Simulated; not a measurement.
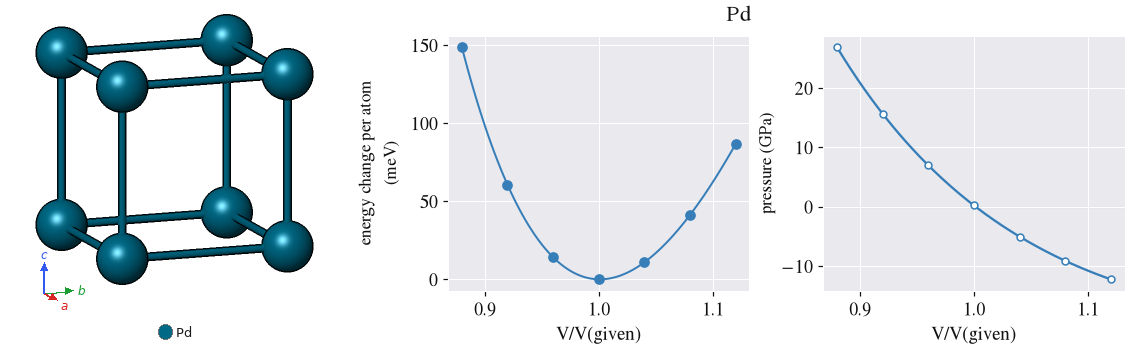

The picture above shows the energy change per atom and pressure against V/V(given) for Pd, space group Pm-3m (No. 221). The conventional cell is drawn beside the plot.

Cell as given: a = 3.627 Å, b = 3.627 Å, c = 3.627 Å, α = 60.00°, β = 60.00°, γ = 60.00°; 2 atoms.

Calculation: plane-wave DFT, scalar-relativistic PAW made under PBE with cores redone for the functional, no dispersion; the given relaxed cell is scaled uniformly, energy at zero smearing counts from the unscaled cell, pressure at the given Fermi-Dirac smearing is positive in compression. Level: PBEsol, spin-polarised. The state reached is without moments.

wave cutoff 420 eV; smearing width 0.05 eV; k mesh 12×12×12.

V(given) is 16.86 Å³/atom.

Q: Give the fitted equation-of-state parameters.

A: A third-order Birch–Murnaghan fit gives V0 = 16.88 Å³/atom, B0 = 147 GPa and B′ = 5.3.

Q: Read off the course of the pressure.

A: It falls from 26.87 GPa at V/V(given) 0.88 to −12.24 GPa at 1.12, and changes sign near 1.00.

Keep in mind: search for a lower magnetic state is off.

Cost: 7 timed runs behind this (PBEsol equation of state; inputs of 2 atoms) needed 1.5 to 5 s of wall time each (median 2.9 s), on 2 threads of Arm Neoverse V2. The hosts were shared, and the program was a development build.
